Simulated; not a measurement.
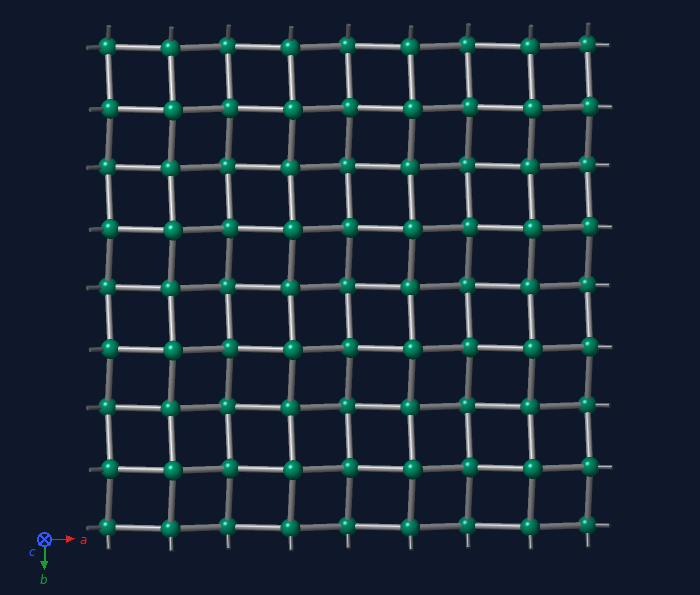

A cut-out of a periodic net derived from a crystal structure. Nodes are coloured by topological kind. One layer is drawn. Short stubs are edges that leave the cut-out.

Q: Describe the net.

A: A uninodal 4-connected, two-periodic (layers) net. It is the sql net, known from the square lattice.

Q: Give point symbol and coordination sequence.

A: 4^4.6^2, sequence 4, 8, 12, 16.

Origin of the net. System ThN (space group P4/nmm, No. 129); source of the atomic positions: the end point of a relaxation at fixed volume with the program, DFT PBEsol, scalar-relativistic, plane waves, PAW; the starting structure was generated, so it need not be a known form of this composition. Bonds are taken as N–Th below 2.6 Å; no other contact counts. Atoms with one bond or none are removed and atoms with two bonds are replaced by edges, until no such atom is left. Th and N are 4-connected nodes.

A run of the PBEsol fixed-volume relaxation behind this (4 atoms in its input) needed 17 s (wall time) on 4 threads of Arm Neoverse V1. The host was shared, so the time is rough. The program was a development build.
